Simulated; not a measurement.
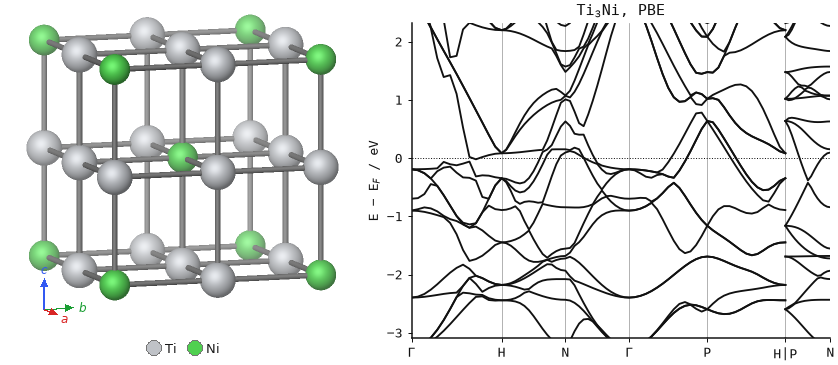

Band structure of Ti3Ni, space group Im-3m, 4 atoms in the cell, beside the structure. Computed with an electronic-structure code: DFT PBE, scalar-relativistic, plane waves, PAW, no spin polarisation, 14×14×14 k mesh, 420 eV cutoff. Energies are counted from the Fermi level.

A metal: bands cross the Fermi level along this path. The last band that the electron count would fill rises to 0.64 eV above the Fermi level at P, leaving holes there, and the next band dips to 0.55 eV below it between P and H, holding electrons: an overlap of 1.19 eV. At P the nearest levels lie 1.16 eV below and 0.64 eV above the Fermi level.

The run has no spin polarisation, so a magnetic state may lie lower. The structure is an invented one, so it need not be a known or stable phase.

The PBE single point behind this (4 atoms in its input) needed 71 s of wall time on one thread of Arm Neoverse V2, with a peak memory of 0.51 GiB. The host was shared, and the program was a development build.
